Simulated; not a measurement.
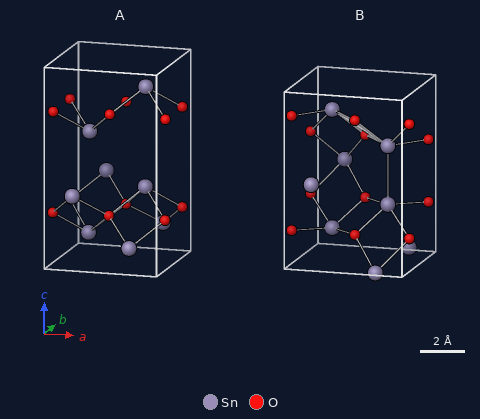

Two geometries of a crystal of Sn$_{3}$O$_{4}$ (a generated structure, set up in P1) (coarse preliminary run), drawn at one scale. One is the start of a relaxation, the other its converged end. A ball-and-stick model of the cell of the calculation, seen slightly off an axis.

Method: DFT PBEsol, scalar-relativistic, plane waves, PAW. Settings: plane-wave cutoff 420 eV; k-point mesh 3 × 3 × 2; occupations gaussian; smearing width 0.1 eV; mesh shifted by (0, 0, 0.5); no spin polarisation; cell and atoms relaxed; force threshold 0.04 eV/Å; at most 50 steps.

**Which geometry has the lower energy?**

Structure B is the relaxed one. Case: 2 of 8 Sn atoms taken out at random. The largest move relative to the cell is that of a Sn atom, 1.73 Å along [0 1 3]. Largest moves by element: Sn 1.73 Å, O 0.68 Å. Cell: a 5.382 → 5.647 Å (+4.9 %), b 5.382 → 5.318 Å (−1.2 %), c 9.505 → 8.339 Å (−12.3 %), γ 90.0° → 90.1°. Volume −9.0 %. Near-neighbour distances that change, for instance: Sn–Sn 4.737 → 2.767 Å, Sn–Sn 4.713 → 2.767 Å, O–Sn 4.092 → 2.236 Å, O–Sn 4.045 → 2.237 Å. New bonds form, among them: O–Sn (4.03 → 2.24 Å), O–Sn (4.05 → 2.24 Å), O–Sn (4.08 → 2.24 Å), O–Sn (4.09 → 2.24 Å). Bonds break, among them: O–Sn (2.22 → 3.65 Å), O–Sn (2.23 → 3.65 Å), O–Sn (2.28 → 3.65 Å). Among the angles between lasting bonds that change: O–Sn–O 115.1° → 137.3°, Sn–O–Sn 115.3° → 136.4°, O–Sn–O 116.3° → 137.3°. Within 0.06 Å the space group is P1 at the start and Pmmn at the end; at a tighter tolerance small leftover displacements or strains of the cell lower it. Over 26 accepted moves (31 points after the start) the energy falls by 519 meV per atom. The largest force component goes from 3.1 to 0.0081 eV/Å. Pressure: −5.56 GPa at the start and −0.05 GPa at the end. The line search rejected the trial steps at points 12, 23, 27 of the run, counted from 0. The SCF was repeated twice at an unchanged geometry on a basis and grid sized afresh for the cell, which shifted the energy by 0.6 meV per atom at most. The run took 110 s on 4 threads of Intel(R) Xeon(R) 6975P-C (Granite Rapids), with other jobs on the host, peak memory 0.83 GiB.

Limits of the set-up: layers or molecules are held without a dispersion correction, so any spacing between them is unreliable.
